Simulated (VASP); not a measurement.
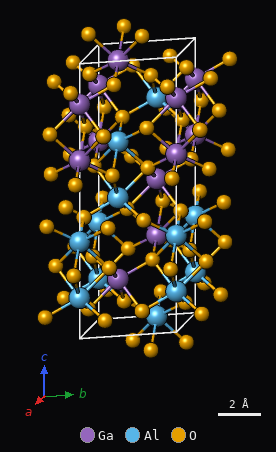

This is the input geometry for a relaxation of crystalline AlGaO$_{3}$ (a generated structure, set up in R32). Style: ball-and-stick. Shown: the conventional cell (3 times the calculation's cell), slightly off an axis. Lengths and directions refer to the drawn axes.

The run lets cell and atoms move.

The calculation used Kohn-Sham DFT of a periodic cell, PBEsol, VASP PAW PBE potentials, recommended (VASP 6.6.1).

The input:
```
SYSTEM = AlGaO3
ALGO = Fast ; EDIFF = 1E-6
EDIFFG = -0.01 ; ENCUT = 600
GGA = PS ; IBRION = 2
ISIF = 3 ; ISMEAR = 0
KPAR = 8 ; LASPH = .True.
LCHARG = .False. ; LREAL = .False.
LWAVE = .False. ; NELM = 60
NSW = 40 ; PREC = Accurate
SIGMA = 0.02
```

Command:
```bash
cat potpaw_PBE.64/Ga_d/POTCAR potpaw_PBE.64/Al/POTCAR potpaw_PBE.64/O/POTCAR > POTCAR
mpirun -np 8 vasp_std > vasp.out
```

The structure:
```
CELL_PARAMETERS angstrom
-2.44476 4.23444 0.00000
-4.88951 0.00000 0.00000
-2.44476 1.41148 4.44896
ATOMIC_POSITIONS crystal
Ga 0.35210 0.35210 0.94371
Ga 0.14790 0.14790 0.55629
Al 0.85210 0.85210 0.44371
Al 0.64790 0.64790 0.05629
O 0.25000 0.55615 0.25000
O 0.44385 0.05615 0.75000
O 0.55615 0.94385 0.25000
O 0.94385 0.25000 0.25000
O 0.05615 0.75000 0.75000
O 0.75000 0.44385 0.75000
```

### Predict the outcome.

The largest moves relative to the cell, 0.062 Å, are those of O atoms. Largest moves by element: O 0.062 Å, Ga 0.035 Å, Al 0.014 Å. The drawn cell changes as follows: a = b 4.890 → 4.892 Å (0.0 %), c 13.347 → 13.224 Å (−0.9 %); the volume changes by −0.8 %. Some distances before and after: Ga–O 2.024 → 2.077 Å, Al–O 2.024 → 1.981 Å, Al–O 1.906 → 1.873 Å, Ga–O 1.906 → 1.920 Å. Bond angles that change, for instance: Ga–O–Ga 120.4° → 116.5°, O–Ga–O 86.4° → 83.8°, Al–O–Al 84.6° → 87.1°. The space group stays R32 (No. 155). Over 11 geometry steps the energy falls by 0.234 eV per cell of the calculation. The largest force component goes from 1.3 to 0.0075 eV/Å. The pressure goes from −0.80 to 0.01 GPa.

Step by step:

| step | E − E(0), meV/atom | largest force component, eV/Å | pressure, GPa | volume, Å³/atom |
| --- | --- | --- | --- | --- |
| 0 | 0.00 | 1.3475 | -0.80 | 9.211 |
| 1 | -22.66 | 0.1438 | -0.27 | 9.150 |
| 2 | -22.79 | 0.1632 | -0.37 | 9.154 |
| 3 | -23.24 | 0.0880 | 0.21 | 9.126 |
| 4 | -23.27 | 0.0997 | 0.61 | 9.114 |
| 5 | -23.35 | 0.0191 | -0.33 | 9.148 |
| 6 | -23.37 | 0.0271 | -0.05 | 9.137 |
| 7 | -23.37 | 0.0250 | -0.11 | 9.138 |
| 8 | -23.39 | 0.0192 | 0.08 | 9.133 |
| 9 | -23.39 | 0.0114 | 0.00 | 9.134 |
| 10 | -23.39 | 0.0111 | 0.04 | 9.134 |
| 11 | -23.39 | 0.0075 | 0.01 | 9.136 |

The end point in the same view:

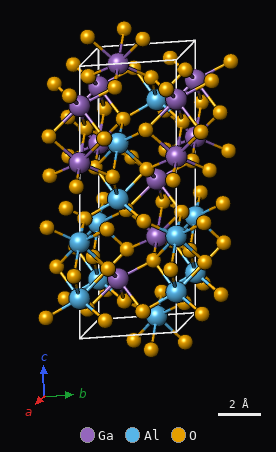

Run time: the PBEsol cell relaxation behind this (10 atoms in its input) took 1.7 min of wall time on 8 MPI ranks of Intel Xeon 6975P-C (Granite Rapids). The host was shared with other jobs, which can slow a run.
